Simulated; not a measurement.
**A series of single points on NiSi**

System: NiSi (P4/mmm, 2 atoms in the cell).
Method: DFT PBE, scalar-relativistic, plane waves, PAW, spin-polarised.

The 5 runs differ only in the geometry, by an even scaling of the cell at fixed fractional positions. The structure was built on a prototype by a generator; it need not be a known phase.

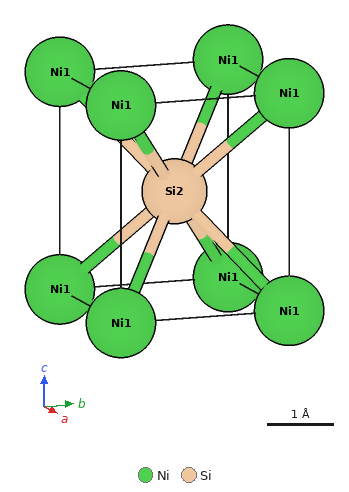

Figure 1. The structure of run 3 (ball-and-stick view of the cell of the calculation, seen slightly off an axis; atoms are numbered from 1 in the order of the input).

**Input of run 3**
```yaml
crystal:
  lattice:
    - [2.7392043006, 0.0, 0.0]
    - [0.0, 2.7392043006, 0.0]
    - [0.0, 0.0, 3.3987942819]
  atoms:
    - { symbol: Ni, position: [0.0, 0.0, 0.0], spin: 2.5 }
    - { symbol: Si, position: [0.5, 0.5, 0.5] }
basis:
  ecutwfc: 420
kpoints:
  mp_grid: { grid: [16, 16, 12] }
hamiltonian:
  xc: pbe
scf:
  occupations: { method: gaussian, width: 0.1 }
  lower_state_search: "off"
output:
  forces: true
  stress: true
  eigenvalues: true
  populations: true
magnetization:
  spin_polarized: true
```

Command:
```bash
dft run input.yaml --threads 1 --pin off --max-ram 2560MiB --backend cpu --events-out ev --progress --plain --runs-dir out
```

Lattice vectors (Å) and fractional positions of run 3:
```
   2.739204    0.000000    0.000000
   0.000000    2.739204    0.000000
   0.000000    0.000000    3.398794
Ni  0.000000  0.000000  0.000000
Si  0.500000  0.500000  0.500000
```

Run 4 differs from it as follows:
```diff
-    - [2.7392043006, 0.0, 0.0]
-    - [0.0, 2.7392043006, 0.0]
-    - [0.0, 0.0, 3.3987942819]
+    - [2.8029294456, 0.0, 0.0]
+    - [0.0, 2.8029294456, 0.0]
+    - [0.0, 0.0, 3.4778641995]
```

**Results, with one run withheld**

| run | volume per atom (Å³) | free energy per atom, from the lowest run given (meV) | pressure (GPa) |
| --- | --- | --- | --- |
| 1 | 11.385 | 0.00 | −0.04 |
| 2 | 12.068 | 20.18 | −8.92 |
| 3 | 12.751 | 72.55 | −15.28 |
| 4 | 13.662 | ? | ? |
| 5 | 14.800 | 338.68 | −24.45 |

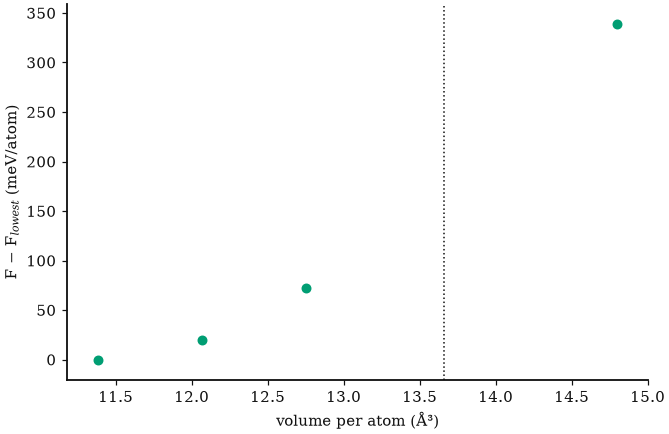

Figure 2. Free energy per atom of the runs given; the dotted line marks run 4.

Fit the runs given and predict run 4.

A quadratic polynomial in V^(−2/3) (the Birch–Murnaghan form), fitted to the 4 runs given, misses them by at most 0.62 meV per atom. With x = V^(−2/3) − 0.18419 Å⁻², it reads F = 62.961 − 9093.2 x + 3.2672e+05 x² (meV per atom). At run 4 it gives 174.41 meV per atom, and the run itself gives 176.43. The slope of the fit gives a pressure −dF/dV of −20.67 GPa there, and the run prints −20.77 GPa. The two needn't agree exactly: the fit is approximate, and the printed stress carries an error of its own. The fit has no minimum inside this range.

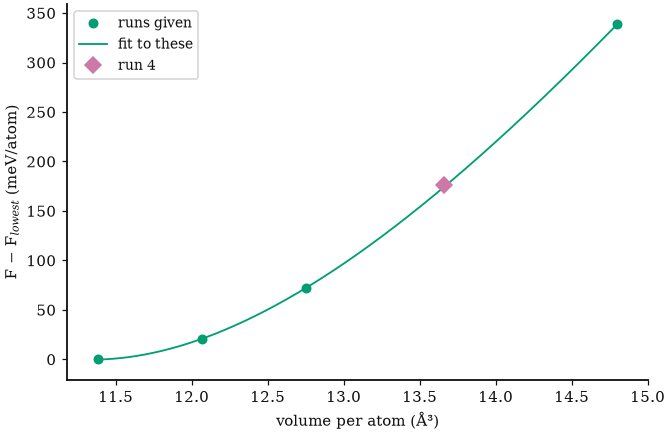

Figure 3. The fit and the withheld run.

**Output, shortened to warnings, some set-up lines, iterations and results (run 4)**
```
WARN: the starting moments were not kept: the SCF closed with an absolute magnetisation of 5.6e-6 μB, where they sum to 2.5 μB in size (1 site). That is at most 0.1 of that sum. Measured as dr2_m measures the in/out step, that magnetisation stands 1.1e-11 eV from none, at or under the dr2_threshold of 1.0e-7 eV: it is no larger than a step whose dr2_m would equal this threshold. The system may …
Basis set: ecut = 420 eV, 543 PW (Γ), exchange–correlation on 40×40×48 points (8 copies of the dense FFT grid, shifted against one another)
Symmetry: 16 space group operations
k-points: 315 of 3072
Initial density: superposition of atomic densities (chi_scale 0.1, normalization cell)
[...]
SCF iter   1: F=—  HF=-6475.427899 eV  |F-HF|=—  |Δ(HF+E_count)|=         —  Δρ=2.33e-1 (↑9.68e-2 ↓2.33e-1)  dr2=4.81e0  dr2_m=6.70e0  M=0.472 μB ∫|m|=0.595 μB  β_m=0.30  …
SCF iter   2: F=—  HF=-6475.434790 eV  |F-HF|=—  |Δ(HF+E_count)|=   6.89e-3  Δρ=1.16e-1 (↑1.16e-1 ↓7.44e-2)  dr2=3.51e-1  dr2_m=2.21e0  M=0.697 μB ∫|m|=0.815 μB  β_m=0.30  …
SCF iter   3: F=—  HF=-6475.473603 eV  |F-HF|=—  |Δ(HF+E_count)|=   3.88e-2  Δρ=9.82e-2 (↑7.48e-2 ↓9.82e-2)  dr2=2.63e-1  dr2_m=1.86e0  M=0.486 μB ∫|m|=0.612 μB  β_m=0.30  …
SCF iter   4: F=—  HF=-6475.538304 eV  |F-HF|=—  |Δ(HF+E_count)|=   6.47e-2  Δρ=6.70e-2 (↑6.70e-2 ↓5.03e-2)  dr2=6.85e-2  dr2_m=8.59e-1  M=0.529 μB ∫|m|=0.633 μB  β_m=0.30  …
SCF iter   5: F=—  HF=-6475.598944 eV  |F-HF|=—  |Δ(HF+E_count)|=   6.06e-2  Δρ=6.23e-2 (↑4.87e-2 ↓6.23e-2)  dr2=4.62e-2  dr2_m=7.70e-1  M=0.381 μB ∫|m|=0.490 μB  β_m=0.30  …
[... 8 lines ...]
SCF iter  14: F=—  HF=-6475.740817 eV  |F-HF|=—  |Δ(HF+E_count)|=   6.97e-6  Δρ=6.07e-5 (↑6.07e-5 ↓3.49e-5)  dr2=1.64e-7  dr2_m=5.43e-7  M=0.001 μB ∫|m|=0.001 μB  β_m=0.84  …
SCF iter  15: F=-6475.740818 eV  HF=-6475.740818 eV  |F-HF|=3.86e-8  |Δ(HF+E_count)|=   9.77e-7  Δρ=1.72e-5 (↑1.72e-5 ↓7.22e-6)  dr2=7.21e-8  dr2_m=2.49e-8  M=0.000 μB …
SCF iter  16: F=-6475.740818 eV  HF=-6475.740818 eV  |F-HF|=2.71e-10  |Δ(HF+E_count)|=   3.01e-8  Δρ=1.75e-6 (↑1.13e-6 ↓1.75e-6)  dr2=2.70e-10  dr2_m=4.23e-10  M=0.000 μB …
SCF iter  17: F=-6475.740818 eV  HF=-6475.740818 eV  |F-HF|=3.07e-10  |Δ(HF+E_count)|=  7.55e-10  Δρ=7.91e-7 (↑6.28e-7 ↓7.91e-7)  dr2=3.25e-10  dr2_m=1.82e-11  M=0.000 μB …
SCF 1 converged in 17 iterations: F = -6475.740818 eV  dr2 = 3.25e-10
SCF converged after 17 iterations
Magnetization: 0.0000 μB (11.0000 up, 11.0000 down)
Absolute magnetization: 0.0000 μB (∫|ρ↑−ρ↓|, with the PAW one-centre terms)
Spin contamination: 0.0000 ħ² per cell (⟨S²⟩ above its minimum at these occupations)
Per-site moments (μB) at R_I (Å): [(9.539036005943397e-7, 1.0876312950344247), (2.1327985821523155e-6, 1.0876312950344247)]
Free energy (F): -6475.740818 eV
Harris-Foulkes:  -6475.740818 eV  (|F-HF|=3.07e-10)
Internal energy: -6475.734532 eV  (E = F + TS)
E sigma→0 (E₀):  -6475.737675 eV
Entropy (-TS):   -0.006286 eV (-3.143 meV/atom)
Fermi energy:    12.837353 eV
--- Per-component energies (eV) ---
  E_band       = -352.109190
  E_kinetic    = 321.621420
  E_local      = -4584.968346  (includes V_loc(G=0)·N_el)
  E_nonlocal   = 664.763568
  E_hartree    = 1968.734896
  E_xc         = -138.734894
  E_vxc        = -154.486384  (∫ρ·V_xc dr)
  E_paw        = -2146.891412  (= ΣΔE_a)
  E_vpaw       = -536.508249  (= ΣTr[D̂ρ^β])
  E_aug_tail   = 0.000556  (compensation charges beyond the density's cutoff)
  E_ewald      = -2560.260322
  E_smearing   = -0.006286  (= −TS)
  E_closure    = 0.000000  (closes the sum)
  Σ components = -6475.740818   (vs F -6475.740818, Δ=0.00e0)
--- Forces (eV/Å), atoms counted from 1 ---
  atom   1  Ni    -0.00000000     0.00000000     0.00000000
  atom   2  Si    -0.00000000     0.00000000     0.00000000
  max |Σ_I F_I| component: 4.19e-31 eV/Å
--- Stress (GPa, compression-positive) ---
      -20.390931       0.000000       0.000000
        0.000000     -20.390931       0.000000
        0.000000       0.000000     -21.533598
  P = ⅓ Tr σ = -20.7718 GPa (-207.718 kbar)
--- Löwdin populations: 2 sites ---
  site symbol       q [e]    m [muB]
     0     Ni     17.5005     0.0000
     1     Si      4.2669     0.0000
  spilling = 0.010573 (of n_electrons = 22.000000)
```

Warnings of the run: starting moments were lost or changed.

Cost: 5 timed runs behind this (PBE single point; inputs of 2 atoms) took 22 to 30 s of wall time each (median 29 s), on one thread of Arm Neoverse V2. The hosts were shared, and the program was a development build.
